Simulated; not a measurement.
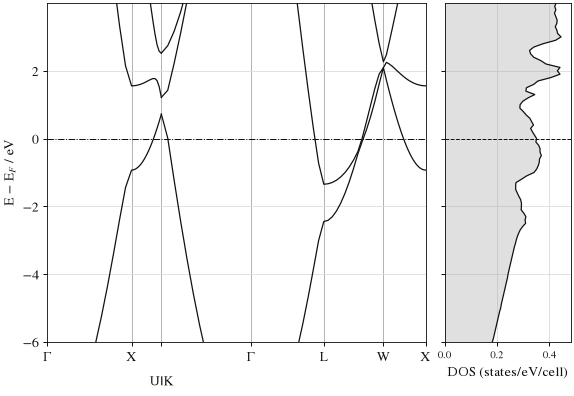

Band structure and density of states. Energies are counted from the Fermi level.

### Which system does the plot belong to?
A. Zr, space group P6_3/mmc (No. 194), 2 atoms in the cell, hcp type; PBE
B. Cd, space group Fm-3m, 1 atom in the cell, fcc type; r2SCAN
C. Co, space group Im-3m (No. 229), 1 atom in the cell, bcc type; r2SCAN

B. A metal: 2 bands cross the Fermi level along this path. Bands cross the Fermi level on X–U, K–Γ, Γ–L, L–W and W–X, and not on Γ–X. At X the nearest levels lie 0.93 eV below and 1.56 eV above the Fermi level. A face-centred cubic lattice: the path Γ–X–U|K–Γ–L–W–X runs through the special points of its Brillouin zone.

DFT r2SCAN, scalar-relativistic, plane waves, PAW, no spin polarisation, 16×16×16 k mesh, 600 eV cutoff.

Wall times: PBE single point (2 atoms), 17 s; r2SCAN single point (2 runs), 6.3 to 29 s each. They ran on 2 threads (processor not recorded). The times give a sense of scale, and aren't a controlled comparison. The program was a development build.
